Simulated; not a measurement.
# Si₄₈C₁₆: single-point calculation

Si₄₈C₁₆ (64 atoms in the cell), computed with DFT, r2SCAN, PAW, plane waves.

The structure was built on a prototype by a generator.

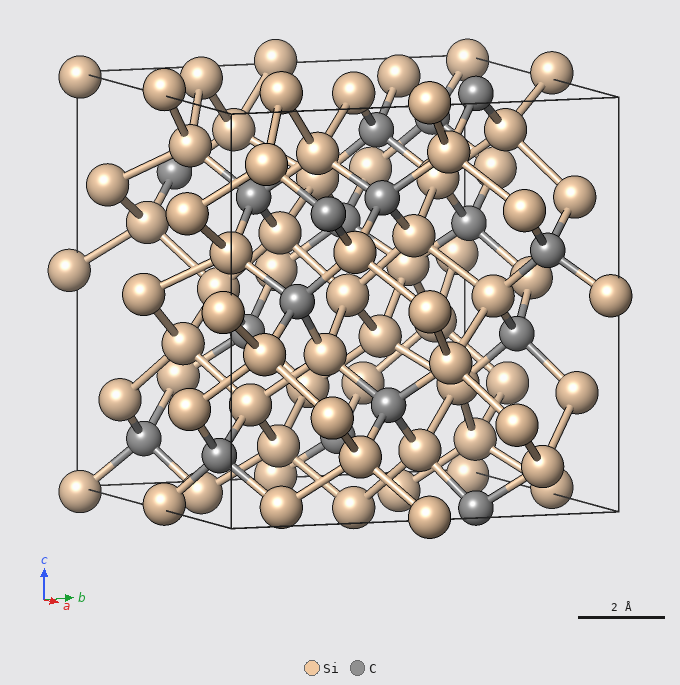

Figure 1. The input geometry (ball-and-stick view of the cell of the calculation, seen slightly off an axis). Near neighbours in the crystal (not all of them lie inside the picture): Si has 2 C at 1.91 to 2.07 Å and 2 Si at 2.23 to 2.46 Å; Si has 1 C at 1.85 to 1.97 Å and 3 Si at 2.23 to 2.46 Å; Si has 4 Si at 2.23 to 2.35 Å; Si has 3 C at 1.88 to 2.09 Å and 1 Si at 2.34 to 2.38 Å; C has 4 Si at 1.85 to 2.09 Å.

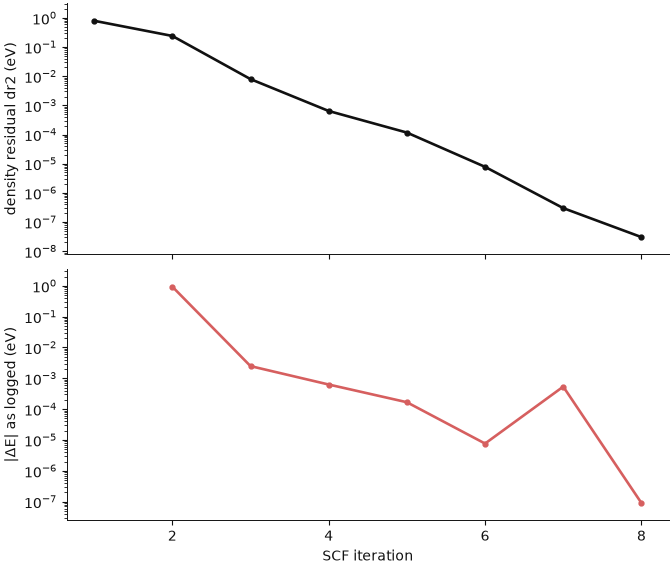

Figure 2. Convergence of the self-consistent field: density residual dr2 and size of the energy change against the SCF iteration. The residual falls at every step.

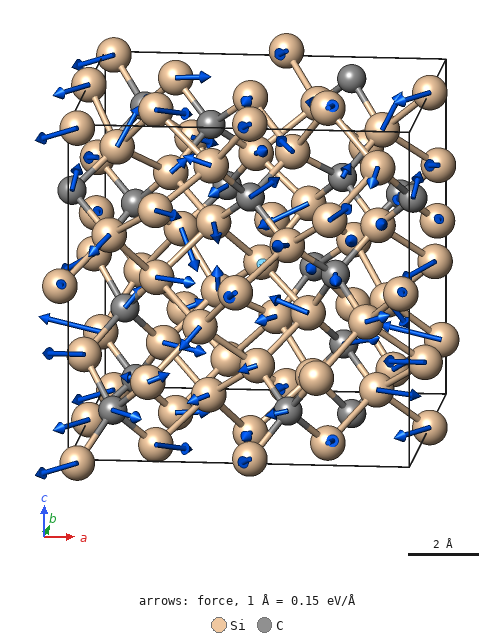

Figure 3. Forces on the atoms as blue arrows (ball-and-stick view of the cell of the calculation, seen at an oblique angle); the smallest are left out. The largest act on Si38, Si39 (0.28 eV/Å); C57 (0.25 eV/Å); Si12 (0.25 eV/Å); Si24 (0.24 eV/Å), among others. Atoms are counted from 1 in the order of the input and aren't labelled in the picture. 

The input and output of the run follow.

### The input
```yaml
crystal:
  lattice:
    - [9.803339, 0.000000, 0.000000]
    - [0.000000, 9.803339, 0.000000]
    - [0.000000, 0.000000, 9.803339]
  atoms:
    - { symbol: Si, position: [0.026331, 0.996654, 0.990328] }
    - { symbol: Si, position: [0.976186, 0.988626, 0.519216] }
    - { symbol: Si, position: [0.005364, 0.509600, 0.007236] }
    - { symbol: Si, position: [0.021209, 0.504143, 0.504729] }
    - { symbol: Si, position: [0.530802, 0.013503, 0.010692] }
    - { symbol: Si, position: [0.492215, 0.975686, 0.514164] }
    - { symbol: Si, position: [0.477642, 0.523426, 0.976260] }
    - { symbol: Si, position: [0.511740, 0.494185, 0.493076] }
    - { symbol: Si, position: [0.104642, 0.139347, 0.641755] }
    - { symbol: Si, position: [0.626394, 0.148122, 0.621104] }
    - { symbol: Si, position: [0.648867, 0.626183, 0.127824] }
    - { symbol: Si, position: [0.638545, 0.614705, 0.644782] }
    - { symbol: Si, position: [0.232102, 0.227615, 0.999261] }
    - { symbol: Si, position: [0.229235, 0.273348, 0.489156] }
    - { symbol: Si, position: [0.235618, 0.736026, 0.984362] }
    - { symbol: Si, position: [0.250381, 0.753623, 0.530348] }
    - { symbol: Si, position: [0.735704, 0.234118, 0.014977] }
    - { symbol: Si, position: [0.754465, 0.773216, 0.504765] }
    - { symbol: Si, position: [0.371643, 0.371323, 0.120432] }
    - { symbol: Si, position: [0.385925, 0.369726, 0.635936] }
    - { symbol: Si, position: [0.374299, 0.877908, 0.116492] }
    - { symbol: Si, position: [0.862703, 0.387523, 0.143092] }
    - { symbol: Si, position: [0.868156, 0.371336, 0.637932] }
    - { symbol: Si, position: [0.860686, 0.858729, 0.100889] }
    - { symbol: Si, position: [0.230721, 0.018614, 0.231833] }
    - { symbol: Si, position: [0.257648, 0.975830, 0.754586] }
    - { symbol: Si, position: [0.224845, 0.505414, 0.243418] }
    - { symbol: Si, position: [0.244115, 0.522938, 0.748090] }
    - { symbol: Si, position: [0.727424, 0.000275, 0.259607] }
    - { symbol: Si, position: [0.768614, 0.978127, 0.736752] }
    - { symbol: Si, position: [0.372378, 0.125203, 0.377231] }
    - { symbol: Si, position: [0.404768, 0.130716, 0.857700] }
    - { symbol: Si, position: [0.371968, 0.633748, 0.374620] }
    - { symbol: Si, position: [0.857225, 0.142720, 0.399227] }
    - { symbol: Si, position: [0.892619, 0.133570, 0.862127] }
    - { symbol: Si, position: [0.868484, 0.618567, 0.361050] }
    - { symbol: Si, position: [0.854294, 0.618879, 0.868767] }
    - { symbol: Si, position: [0.018968, 0.253049, 0.258323] }
    - { symbol: Si, position: [0.016085, 0.730735, 0.221413] }
    - { symbol: Si, position: [0.004106, 0.754886, 0.736864] }
    - { symbol: Si, position: [0.528717, 0.236758, 0.240768] }
    - { symbol: Si, position: [0.525810, 0.773688, 0.270016] }
    - { symbol: Si, position: [0.470538, 0.743333, 0.762447] }
    - { symbol: Si, position: [0.103789, 0.362484, 0.856421] }
    - { symbol: Si, position: [0.119440, 0.876003, 0.375953] }
    - { symbol: Si, position: [0.662566, 0.376451, 0.370634] }
    - { symbol: Si, position: [0.617226, 0.374965, 0.851134] }
    - { symbol: Si, position: [0.640845, 0.850416, 0.891337] }
    - { symbol: C, position: [0.116542, 0.125297, 0.122167] }
    - { symbol: C, position: [0.130814, 0.620229, 0.108879] }
    - { symbol: C, position: [0.128258, 0.634410, 0.629043] }
    - { symbol: C, position: [0.631590, 0.115563, 0.133887] }
    - { symbol: C, position: [0.754194, 0.267731, 0.511712] }
    - { symbol: C, position: [0.752420, 0.729573, 0.994948] }
    - { symbol: C, position: [0.373012, 0.862415, 0.637860] }
    - { symbol: C, position: [0.880978, 0.863733, 0.624197] }
    - { symbol: C, position: [0.753567, 0.503653, 0.252368] }
    - { symbol: C, position: [0.751586, 0.488165, 0.752742] }
    - { symbol: C, position: [0.349892, 0.632807, 0.870029] }
    - { symbol: C, position: [0.982812, 0.257560, 0.746654] }
    - { symbol: C, position: [0.506201, 0.253697, 0.739438] }
    - { symbol: C, position: [0.123941, 0.389656, 0.370088] }
    - { symbol: C, position: [0.130823, 0.863814, 0.869460] }
    - { symbol: C, position: [0.625263, 0.885645, 0.396290] }
kpoints:
  mp_grid: { grid: [1, 1, 1] }
hamiltonian:
  xc: r2scan
scf:
  occupations: { method: fermi_dirac, width: 0.01 }
output:
  forces: true
  eigenvalues: true
  populations: true
  eigenstates: { kpoints: [[0, 0, 0]], e_range: [-6.0, 6.0], localisation: true }
```

### What the program printed
```
Pseudopotentials: kind: paw
Functional definition: r2SCAN
  parameter k0 = 0.174
  parameter k1 = 0.065
  parameter a1 = 4.9479
  exchange = r2scan_x(k0 = k0, k1 = k1, a1 = a1)
  correlation = r2scan_c
Crystal: 64 atoms, lattice volume = 942.154 Å³
Basis set: ecut = 500 eV, 23847 PW (Γ), exchange–correlation on 288×288×288 points (64 copies of the dense FFT grid, shifted against one another)
Bands: 192, of which v1, the nominal top of the filled ones, is band 128 counted from 1 (127 counted from 0)
Symmetry: 1 space group operations
Space group: P1 (ITA 1), of the structure as read, at distance tolerance 9.8e-5 Å
k-points: 1
Non-local potential: Si, projectors of the file, l = 0: 2, l = 1: 2, l = 2: 2
Non-local potential: C, projectors of the file, l = 0: 2, l = 1: 2, l = 2: 1
PAW form: soft (Blöchl's): semilocal exchange-correlation on the pseudo side does not see the compensation charge
PAW frozen core: Si, regenerated for the run's functional (the file was generated under x = pbe(κ = 0.804, μ = 0.2195149727645171), c = pbe(β = 0.06672455060314922))
PAW frozen core: C, regenerated for the run's functional (the file was generated under x = pbe(κ = 0.804, μ = 0.2195149727645171), c = pbe(β = 0.06672455060314922))
PAW one-centre angular grid: Si, 302 points (default); XC on 160 Gauss nodes
PAW one-centre angular grid: C, 302 points (default); XC on 239 of its mesh's 2573 points in the sphere
Initial density: superposition of atomic densities (neutral atoms: chi_scale 0, normalization atom), corrected by the library's trained network
Initial wavefunctions: pseudopotential atomic-orbital guess
Functional: x = r2scan, c = r2scan; τ floored in thin density (d = 2e-4 eV/Å³)
SCF iter   1: F=—  HF=-34685.211561 eV  |F-HF|=—  |Δ(HF+E_count)|=         —  Δρ=8.37e-3  dr2=7.99e-1  dr2_τ=2.76e0  ethr=1.77e-3  ⟨swp⟩=6.0  Hψ=888  notcnv=0  defer=36
preconditioner: auto → Resta (q_TF=auto, 2.196 Å⁻¹)  ε∞=4.8  [insulator: Δε(μ)=0.422 eV  Ē_g=9.878 eV  σ=0.010 eV  W_gap=1.00  n_scr=170 (ndim 8)  ℏωp=19.4 eV  f_vac=0.000  D(μ)=0.00/eV (n_scr^D=0)  ε∞_Penn≈4.8]
SCF iter   2: F=—  HF=-34686.149806 eV  |F-HF|=—  |Δ(HF+E_count)|=   9.38e-1  Δρ=5.25e-3  dr2=2.41e-1  dr2_τ=4.20e-3  ethr=3.12e-4  ⟨swp⟩=2.0  Hψ=352  notcnv=0  defer=59
SCF iter   3: F=—  HF=-34686.147319 eV  |F-HF|=—  |Δ(HF+E_count)|=   2.49e-3  Δρ=8.06e-4  dr2=7.97e-3  dr2_τ=1.98e-3  ethr=9.41e-5  ⟨swp⟩=3.0  Hψ=261  notcnv=0  defer=59
SCF iter   4: F=—  HF=-34686.147949 eV  |F-HF|=—  |Δ(HF+E_count)|=   6.30e-4  Δρ=2.62e-4  dr2=6.43e-4  dr2_τ=3.70e-5  ethr=3.11e-6  ⟨swp⟩=2.0  Hψ=266  notcnv=0  defer=59
SCF iter   5: F=—  HF=-34686.148117 eV  |F-HF|=—  |Δ(HF+E_count)|=   1.68e-4  Δρ=9.28e-5  dr2=1.17e-4  dr2_τ=1.04e-5  ethr=2.51e-7  ⟨swp⟩=2.0  Hψ=258  notcnv=0  defer=59
SCF iter   6: F=—  HF=-34686.148125 eV  |F-HF|=—  |Δ(HF+E_count)|=   7.67e-6  Δρ=2.27e-5  dr2=7.80e-6  dr2_τ=6.90e-7  ethr=4.59e-8  ⟨swp⟩=2.0  Hψ=261  notcnv=0  defer=59
SCF iter   7: F=—  HF=-34686.148663 eV  |F-HF|=—  |Δ(HF+E_count)|=   5.38e-4  Δρ=5.70e-6  dr2=3.00e-7  dr2_τ=2.70e-8  ethr=3.05e-9  ⟨swp⟩=2.0  Hψ=319  notcnv=0  defer=59
SCF iter   8: F=-34686.148663 eV  HF=-34686.148663 eV  |F-HF|=1.16e-8  |Δ(HF+E_count)|=   9.05e-8  Δρ=1.58e-6  dr2=3.04e-8  dr2_τ=2.46e-9  ethr=3.91e-11  ⟨swp⟩=16.0  Hψ=1267  notcnv=0
SCF 1 converged in 8 iterations: F = -34686.148663 eV  dr2 = 3.04e-8
  greatest PAW one-centre occupation: 0.657 electrons in one spin orbital (limit 2), on the Si atom at site 7 (counted from 0), in its partial waves of l = 0
NSCF: frozen V_eff on 1 k-points
SCF converged after 8 iterations
Free energy (F): -34686.148663 eV
Harris-Foulkes:  -34686.148663 eV  (|F-HF|=1.16e-8)
Internal energy: -34686.148663 eV  (E = F + TS)
E sigma→0 (E₀):  -34686.148663 eV
Fermi energy:    8.404873 eV
--- Per-component energies (eV) ---
  E_band       = 489.424846
  E_kinetic    = 3450.380878
  E_local      = -3002.680721  (includes V_loc(G=0)·N_el)
  E_nonlocal   = 1607.333277
  E_hartree    = 991.836255
  E_xc         = -3260.032578
  E_vxc        = -3476.338604  (∫ρ·V_xc dr)
  E_paw        = -26548.190881  (= ΣΔE_a)
  E_vpaw       = -223.892562  (= ΣTr[D̂ρ^β])
  E_aug_tail   = 0.000264  (compensation charges beyond the density's cutoff)
  E_vtau       = 150.945564  (kinetic-family band-sum trace: ∫τ·v_τ [+ j·A + Jᵃ·Aᵃ] dr)
  E_ewald      = -7920.729992
  E_core_change = -4.065163  (= ΣΔE_core)
  E_smearing   = -0.000000  (= −TS)
  E_closure    = -0.000000  (closes the sum)
  Σ components = -34686.148663   (vs F -34686.148663, Δ=0.00e0)
--- Forces (eV/Å), atoms counted from 1 ---
  atom   1  Si    -0.19569127     0.10727626    -0.08339417
  atom   2  Si     0.00986432     0.05516335     0.00799321
  atom   3  Si    -0.14329840    -0.13066328    -0.02322989
  atom   4  Si    -0.16144830     0.09643905    -0.11108804
  atom   5  Si    -0.05994145     0.07413249    -0.04428017
  atom   6  Si    -0.05194367     0.12050631    -0.05667420
  atom   7  Si    -0.02828749    -0.08387858    -0.01775803
  atom   8  Si     0.00739666     0.05620394    -0.03184240
  atom   9  Si    -0.07986549    -0.10305832    -0.07635179
  atom  10  Si    -0.04799844    -0.13737478     0.02351991
  atom  11  Si    -0.06863636     0.04391012    -0.01746165
  atom  12  Si    -0.22042929    -0.03661064    -0.10750019
  atom  13  Si     0.14293704     0.15335674    -0.05165545
  atom  14  Si     0.18425878    -0.13989063     0.00830498
  atom  15  Si     0.15928911    -0.03809781     0.01583354
  atom  16  Si     0.08255467    -0.11763843    -0.16445045
  atom  17  Si     0.01770974     0.13302019    -0.01383133
  atom  18  Si    -0.00405805    -0.12584304     0.01819633
  atom  19  Si    -0.09179444    -0.05136273    -0.02950980
  atom  20  Si     0.02021236     0.00900612    -0.09972950
  atom  21  Si     0.01418099     0.04525574     0.02756722
  atom  22  Si     0.18862976     0.05761276    -0.03716923
  atom  23  Si     0.03762980    -0.09738422     0.02952480
  atom  24  Si     0.16454256    -0.13038005     0.12615506
  atom  25  Si     0.09821616    -0.00056452     0.04243493
  atom  26  Si     0.10910408     0.06362628    -0.04436942
  atom  27  Si     0.19760778    -0.10332794    -0.02032386
  atom  28  Si     0.07614382     0.00637745     0.06878520
  atom  29  Si     0.03558710     0.02705771    -0.01609162
  atom  30  Si     0.07980292     0.16066670     0.03418874
  atom  31  Si    -0.08408182    -0.06930790    -0.09358814
  atom  32  Si    -0.12386429    -0.00869999     0.04301172
  atom  33  Si    -0.00268023    -0.04029512     0.12201470
  atom  34  Si     0.11362570    -0.05806875     0.04760579
  atom  35  Si    -0.01929508    -0.12044778    -0.06904144
  atom  36  Si     0.09179605     0.06435824    -0.13908935
  atom  37  Si     0.08691994    -0.01028587     0.17400425
  atom  38  Si    -0.20079945     0.18373556    -0.03955142
  atom  39  Si    -0.26941921    -0.00376578     0.06235362
  atom  40  Si    -0.07265240     0.08335767    -0.02101963
  atom  41  Si    -0.08584574    -0.01104485    -0.02783513
  atom  42  Si    -0.08488166    -0.08271568    -0.01151713
  atom  43  Si     0.05833379    -0.07722270     0.03635375
  atom  44  Si     0.09647023     0.05681008     0.17692048
  atom  45  Si     0.03379934     0.03484789     0.01555501
  atom  46  Si    -0.17980645     0.08227804     0.04935723
  atom  47  Si    -0.08269414     0.12470575     0.03731966
  atom  48  Si    -0.06211293     0.04332531    -0.00216389
  atom  49  C      0.14106989    -0.14268425    -0.00650061
  atom  50  C     -0.07250514     0.02094878     0.00557760
  atom  51  C     -0.01027867     0.01678586    -0.01165820
  atom  52  C     -0.10118640     0.00702901    -0.02627294
  atom  53  C      0.01470381    -0.11745908    -0.02220626
  atom  54  C      0.03065007     0.00097871     0.03058779
  atom  55  C     -0.07497579    -0.09093355    -0.03169987
  atom  56  C     -0.02380975     0.06184841    -0.06482723
  atom  57  C      0.17324087    -0.16448777     0.06779956
  atom  58  C      0.03254668     0.04419357     0.05720985
  atom  59  C     -0.01361196    -0.00330582    -0.00311562
  atom  60  C      0.02001915     0.10240501     0.09897870
  atom  61  C      0.11710965     0.11793486     0.06418044
  atom  62  C      0.08006066     0.02003167     0.09984489
  atom  63  C      0.02673316     0.09210282     0.03519168
  atom  64  C     -0.02487054    -0.07051088    -0.00957391
  max |Σ_I F_I| component: 2.23e-5 eV/Å
--- Band table (eV) ---
  k-point 0: bands = ["-7.2057", "-6.5476", "-6.2880", "-6.2543", "-6.0964", "-6.0728", "-5.8748", "-5.6646", "-5.6218", "-5.5228", "-5.4853", "-5.2440", "-5.1472", "-5.0505", "-4.8979", "-4.6654", "-3.2972", "-3.0737", "-2.9361", "-2.7803", "-2.6914", "-2.5001", "-2.2720", "-1.9460", "-1.7603", "-1.6328", "-1.4221", "-1.2225", "-1.0642", "-0.9570", "-0.8412", "-0.7563", "-0.7243", "-0.5736", "-0.4599", "-0.4129", "-0.3727", "-0.2825", "-0.2703", "-0.2464",
      "-0.1432", "-0.0536", "0.0006", "0.0420", "0.0831", "1.1119", "1.2148", "1.2528", "1.4480", "1.4635", "1.5229", "1.6742", "1.7351", "1.8296", "1.8518", "1.9783", "1.9898", "2.3466", "2.6332", "2.6880", "2.7778", "2.7880", "2.8196", "2.8511", "2.8945", "2.9497", "2.9635", "3.0274", "3.0670", "3.1465", "3.2051", "3.2289", "3.2776", "3.3401", "3.3924", "3.3965", "3.4440", "3.5060", "3.6285", "3.6502",
      "3.7609", "3.8440", "3.9099", "4.0208", "4.1820", "4.2022", "4.2995", "4.3916", "4.4506", "4.5145", "4.5627", "4.6963", "4.7631", "4.8419", "4.9507", "5.0947", "5.1179", "5.1867", "5.4136", "5.4561", "5.5458", "5.6361", "5.7254", "5.8651", "5.8979", "6.0355", "6.0994", "6.1937", "6.2334", "6.2963", "6.3827", "6.4864", "6.6011", "6.6235", "6.7270", "6.8277", "6.9011", "7.0323", "7.1059", "7.1399",
      "7.2380", "7.3978", "7.4569", "7.5292", "7.7453", "8.0893", "8.1387", "8.2125", "8.5972", "8.9016", "8.9273", "9.0337", "9.0780", "9.3076", "9.4405", "9.5533", "9.7407", "9.8179", "9.9364", "9.9887", "10.3987", "10.5939", "10.6744", "10.7522", "10.9536", "11.0189", "11.1391", "11.2365", "11.2730", "11.3084", "11.4002", "11.4776", "11.5079", "11.6076", "11.6643", "11.7487", "11.7775", "11.8177", "11.8632", "11.9241",
      "11.9515", "12.0363", "12.0735", "12.1037", "12.1656", "12.1959", "12.2364", "12.3810", "12.4811", "12.5031", "12.5275", "12.6239", "12.6616", "12.6983", "12.7800", "12.8619", "12.8865", "13.0382", "13.0839", "13.1087", "13.1946", "13.2576", "13.2928", "13.4448", "13.4494", "13.5239", "13.6248", "13.6633", "13.7615", "13.8677", "13.9063", "13.9840"]
--- Löwdin populations: 64 sites ---
  site symbol       q [e]
     0     Si      3.4830
     1     Si      3.6969
     2     Si      3.7547
     3     Si      3.5285
     4     Si      3.6912
     5     Si      3.4549
     6     Si      3.7618
     7     Si      4.0399
     8     Si      3.7642
     9     Si      3.4736
    10     Si      3.4283
    11     Si      3.7672
    12     Si      3.7303
    13     Si      3.7177
    14     Si      3.1421
    15     Si      3.4023
    16     Si      3.7540
    17     Si      3.4426
    18     Si      4.0580
    19     Si      3.7252
    20     Si      4.1090
    21     Si      3.7427
    22     Si      3.1807
    23     Si      3.7595
    24     Si      3.6653
    25     Si      3.4583
    26     Si      3.4018
    27     Si      3.4522
    28     Si      3.4491
    29     Si      3.7700
    30     Si      4.0579
    31     Si      3.7452
    32     Si      4.0615
    33     Si      3.7486
    34     Si      3.7060
    35     Si      3.7529
    36     Si      3.4705
    37     Si      3.4838
    38     Si      3.7190
    39     Si      3.2380
    40     Si      3.6880
    41     Si      3.7013
    42     Si      3.4439
    43     Si      3.7530
    44     Si      4.0874
    45     Si      3.4357
    46     Si      3.4322
    47     Si      3.7406
    48      C      4.8609
    49      C      4.8988
    50      C      4.8666
    51      C      4.9202
    52      C      4.8778
    53      C      4.8895
    54      C      4.8879
    55      C      4.9248
    56      C      4.8994
    57      C      4.8705
    58      C      4.9223
    59      C      4.9067
    60      C      4.8733
    61      C      4.8629
    62      C      4.8462
    63      C      4.8710
  spilling = 0.010744 (of n_electrons = 256.000000)
```

### Key numbers

| quantity | value |
| --- | --- |
| outcome | converged |
| space group (tolerance 0.01 Å) | P1 (1) |
| electrons treated | 256 |
| free energy | −34686.1487 eV |
| Fermi energy | 8.405 eV |
| largest force (length of the vector) | 0.277 eV/Å |
| hardware | 7 threads of Arm Neoverse-V2, 28 GiB of memory available, shared host |
| wall time | 26 s (CPU time 1.7 min) |
| peak memory | 2.7 GiB |

### Remarks

The k-point mesh may be coarse for a cell of this size, so the results may not be converged.
